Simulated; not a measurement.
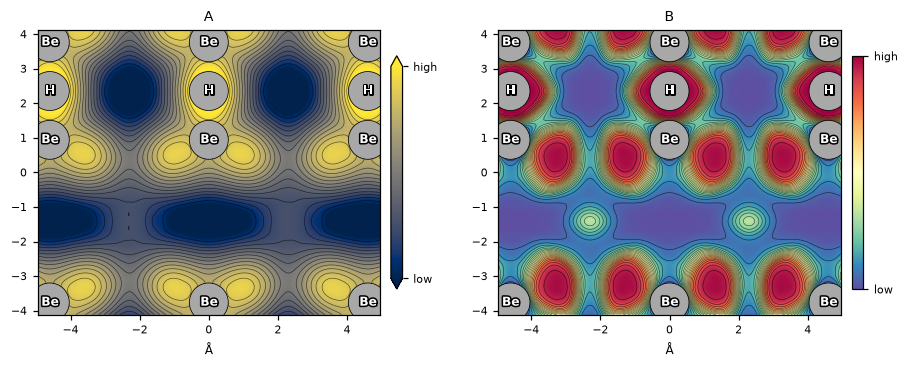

BeH2: 2 fields on the (100) plane of the conventional cell, with unlabelled colour scales. Grey discs cover the atomic cores.

Space group P6₃/mmc; a structure generated by program, which may or may not match a known phase.

All numbers below come from DFT PBE, scalar-relativistic, plane waves, PAW.

Which field does each panel show? The fields are: electron localisation function and valence pseudo-density.

Answer. Panel A: valence pseudo-density. Panel B: electron localisation function. From the grid: Be–H (1.41 Å): ρ is about 0.45 e/Å³ halfway; the ELF peaks at about 1 in the valence shell of H, 0.6 Å from its nucleus, and is about 1 at the midpoint.

Time and hardware: the PBE cell relaxation behind this (12 atoms in its input) needed 6.3 s of wall time on one thread of Arm Neoverse V2, with a peak memory of 0.35 GiB. The host was shared, so the time is rough. The program was a development build.
